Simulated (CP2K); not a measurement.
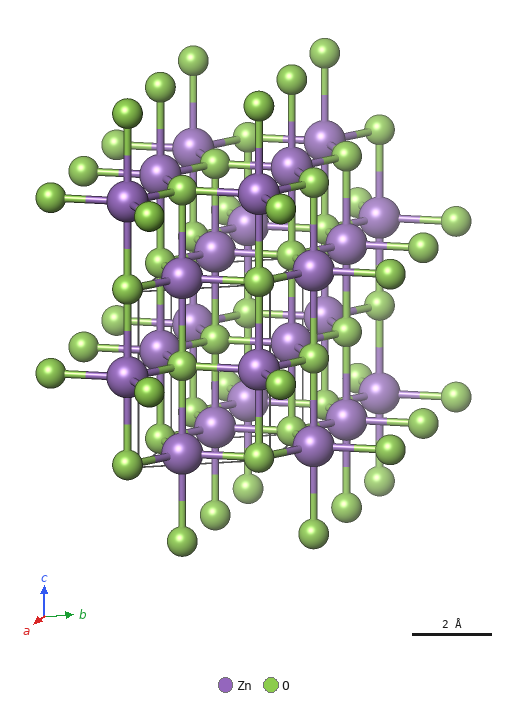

Figure 1. The input geometry (ball-and-stick view of the cell of the calculation, repeated 3 × 2 × 2, seen slightly off an axis; bonded neighbours outside the cell are drawn too).

## Single-point calculation of ZnO

ZnO (P6₃/mmc, 4 atoms in the cell), computed with DFT, PBE, Gaussian and plane waves, basis DZVP-MOLOPT-SR-GTH, GTH potentials (CP2K 2026.2).

The structure was built on a prototype by a generator. The geometry comes from this level: r2SCAN (a point of a series of volumes). It belongs to a series of runs on one base structure; here: volume +6%.

Input
```
&GLOBAL
 PROJECT run
 RUN_TYPE ENERGY_FORCE
 PRINT_LEVEL LOW
&END GLOBAL
&FORCE_EVAL
 METHOD QS
 STRESS_TENSOR ANALYTICAL
 &DFT
  BASIS_SET_FILE_NAME BASIS_MOLOPT
  POTENTIAL_FILE_NAME GTH_POTENTIALS
  &QS
   EXTRAPOLATION USE_GUESS
  &END QS
  &MGRID
   CUTOFF 500
   REL_CUTOFF 50
  &END MGRID
  &XC
   &XC_FUNCTIONAL PBE
   &END XC_FUNCTIONAL
  &END XC
  &KPOINTS
   SCHEME MONKHORST-PACK 5 5 5
   SYMMETRY F
   FULL_GRID F
  &END KPOINTS
  &SCF
   ADDED_MOS 10
   EPS_SCF 1e-6
   MAX_SCF 80
   &DIAGONALIZATION
   &END DIAGONALIZATION
   &MIXING
    METHOD BROYDEN_MIXING
    ALPHA 0.3
   &END MIXING
   &SMEAR
    METHOD FERMI_DIRAC
    ELECTRONIC_TEMPERATURE [K] 232
   &END SMEAR
   &PRINT
    &ITERATION_INFO
    &END ITERATION_INFO
   &END PRINT
  &END SCF
 &END DFT
 &SUBSYS
  &CELL
   A 3.48354131 0.00000000 0.00000000
   B -1.74177066 3.01683527 0.00000000
   C 0.00000000 0.00000000 4.56538544
  &END CELL
  &COORD
   SCALED
   Zn 0.33333333 0.66666667 0.25000000
   Zn 0.66666667 0.33333333 0.75000000
   O 0.66666667 0.33333333 0.25000000
   O 0.33333333 0.66666667 0.75000000
  &END COORD
  &KIND Zn
   BASIS_SET DZVP-MOLOPT-SR-GTH
   POTENTIAL GTH-PBE
  &END KIND
  &KIND O
   BASIS_SET DZVP-MOLOPT-SR-GTH
   POTENTIAL GTH-PBE
  &END KIND
 &END SUBSYS
 &PRINT
  &STRESS_TENSOR
  &END STRESS_TENSOR
  &FORCES
  &END FORCES
 &END PRINT
&END FORCE_EVAL
```

Hardware: 2 threads of Arm Neoverse V1, 24 GiB of memory available, shared host.

Command:
```bash
cp2k.psmp -i run.inp
```

Output
```
c9uvu5

 CP2K| version string:                                       CP2K version 2026.2
 CP2K|            -lib tblite libvori libbqb
 CP2K| Input file name                                                   run.inp

 GLOBAL| Force Environment number                                              1
 GLOBAL| Cholesky decomposition library                                ScaLAPACK
 GLOBAL| Direct generalized diagonalization requested                          F
 GLOBAL| Matrix multiplication library                                 ScaLAPACK

 GENERATE|  Preliminary Number of Bonds generated:                             0
 GENERATE|  Achieved consistency in connectivity generation.

 *******************************************************************************
 *******************************************************************************
 **                                                                           **
 **     #####                         ##              ##                      **
 **    ##   ##            ##          ##              ##                      **
 **   ##     ##                       ##            ######                    **
 **   ##     ##  ##   ##  ##   #####  ##  ##   ####   ##    #####    #####    **
 **   ##     ##  ##   ##  ##  ##      ## ##   ##      ##   ##   ##  ##   ##   **
 **   ##  ## ##  ##   ##  ##  ##      ####     ###    ##   ######   ######    **
 **    ##  ###   ##   ##  ##  ##      ## ##      ##   ##   ##       ##        **
 **     #######   #####   ##   #####  ##  ##  ####    ##    #####   ##        **
 **           ##                                                    ##        **
 **                                                                           **
 **                                                ... make the atoms dance   **
 **                                                                           **
 **                      J. Chem. Phys. 152, 194103 (2020)                    **
 **                                                                           **
 *******************************************************************************

 TOTAL NUMBERS AND MAXIMUM NUMBERS

  Total number of            - Atomic kinds:                                   2
                             - Atoms:                                          4
                             - Shell sets:                                     4
                             - Shells:                                        24
                             - Primitive Cartesian functions:                 22
                             - Cartesian basis functions:                     88
                             - Spherical basis functions:                     76

  Maximum angular momentum of- Orbital basis functions:                        3
                             - Local part of the GTH pseudopotential:          2
                             - Non-local part of the GTH pseudopotential:      4

 SCF PARAMETERS         Density guess:                                    ATOMIC
                        --------------------------------------------------------
                        max_scf:                                              80
                        max_scf_history:                                       0
                        max_diis:                                              4
                        --------------------------------------------------------
                        eps_scf:                                        1.00E-06
                        eps_scf_history:                                0.00E+00
                        eps_diis:                                       1.00E-01
                        eps_eigval:                                     1.00E-05
                        --------------------------------------------------------
                        level_shift [a.u.]:                             0.000000
                        added MOs                                        10    0
                        --------------------------------------------------------
                        Mixing method:                            BROYDEN_MIXING
                                                charge density mixing in g-space
                        --------------------------------------------------------
                        Smear method:                                FERMI_DIRAC
                        Electronic temperature [K]:                        232.0
                        Electronic temperature [a.u.]:                  7.35E-04
                        Accuracy threshold:                             1.00E-10
                        --------------------------------------------------------
                        No outer SCF

 Extrapolation method: initial_guess

 Number of electrons:                                                         36
 Number of occupied orbitals:                                                 18
 Number of molecular orbitals:                                                28

 Number of orbital functions:                                                 76
 Number of independent orbital functions:                                     76

 SCF WAVEFUNCTION OPTIMIZATION

  ------------------------------------------------------------------------------
     1 NoMix/Diag. 0.30E+00    1.3     1.83984057      -153.2876311240 -1.53E+02
     2 Broy./Diag. 0.30E+00    1.7     0.27039283      -150.0042360256  3.28E+00
     3 Broy./Diag. 0.30E+00    1.7     0.04740985      -152.9096357698 -2.91E+00
     4 Broy./Diag. 0.30E+00    1.7     0.00815223      -153.2167608660 -3.07E-01
     5 Broy./Diag. 0.30E+00    1.7     0.00542176      -153.1930055544  2.38E-02
     6 Broy./Diag. 0.30E+00    1.7     0.00146140      -153.2007483943 -7.74E-03
     7 Broy./Diag. 0.30E+00    1.7     0.00019138      -153.1792911175  2.15E-02
     8 Broy./Diag. 0.30E+00    1.7     0.00008125      -153.1806571989 -1.37E-03
     9 Broy./Diag. 0.30E+00    1.7     0.00000758      -153.1812984539 -6.41E-04
    10 Broy./Diag. 0.30E+00    1.7     0.00001038      -153.1812396453  5.88E-05
    11 Broy./Diag. 0.30E+00    1.7     0.00000228      -153.1812761213 -3.65E-05
    12 Broy./Diag. 0.30E+00    1.7     0.00000019      -153.1812701128  6.01E-06

  *** SCF run converged in    12 steps ***

  Electronic density on regular grids:        -35.9999999527        0.0000000473
  Core density on regular grids:               35.9999999973       -0.0000000027
  Total charge density on r-space grids:        0.0000000447
  Total charge density g-space grids:           0.0000000447

  Overlap energy of the core charge distribution:               0.00000000207219
  Self energy of the core charge distribution:               -242.35300245383482
  Core Hamiltonian energy:                                     74.77842750493876
  Hartree energy:                                              39.53182095505528
  Exchange-correlation energy:                                -25.13851612099322
  Electronic entropic energy:                                  -0.00000000000035
  Fermi energy:                                                 0.14275494965030

  Total energy:                                              -153.18127011276215
  Total energy (extrapolated to T->0):                       -153.18127011276198

 ENERGY| Total FORCE_EVAL ( QS ) energy [hartree]           -153.181269608901459

 FORCES| Atomic forces [hartree/bohr]
 FORCES|   Atom     x               y               z               |f|
 FORCES|      1 -3.95768389E-06  2.17435189E-06  8.90332020E-15   4.51564701E-06
 FORCES|      2  3.95768451E-06 -2.16934551E-06 -9.97584755E-15   4.51323904E-06
 FORCES|      3  3.05773879E-06 -1.67386993E-06  3.37684739E-15   3.48591553E-06
 FORCES|      4 -3.05773702E-06  1.66921279E-06  1.32767497E-14   3.48368010E-06
 FORCES| Sum     2.39203419E-12  3.49246930E-10  1.55810698E-14
 FORCES| Total atomic force                                       3.49255122E-10

 STRESS| Analytical stress tensor [bar]
 STRESS|                        x                   y                   z
 STRESS|      x       -1.11241949282E+04   2.44100857379E+00  -3.83906760112E-08
 STRESS|      y        2.44100857379E+00  -1.11353574655E+04  -3.24090275119E-08
 STRESS|      z       -3.83906760112E-08  -3.24090275119E-08   9.10850174515E+02
 STRESS| 1/3 Trace                                            -7.11623407307E+03
 STRESS| Determinant                                           1.12828724502E+11

 STRESS| Eigenvectors and eigenvalues of the analytical stress tensor [bar]
 STRESS|                        1                   2                   3
 STRESS| Eigenvalues  -1.11358679194E+04  -1.11236844744E+04   9.10850174515E+02
 STRESS|      x          -0.204688372230      0.978827191221     -0.000000000003
 STRESS|      y           0.978827191221      0.204688372230     -0.000000000003
 STRESS|      z           0.000000000002      0.000000000004      1.000000000000
```

Key numbers

- outcome: converged
- space group (tolerance 0.01 Å): P6₃/mmc (194)
- free energy: −4168.2747 eV
- pressure: −0.71 GPa
- largest force (length of the vector): under 0.001 eV/Å
- wall time: 26 s (CPU time 44 s)
- peak memory: 0.33 GiB
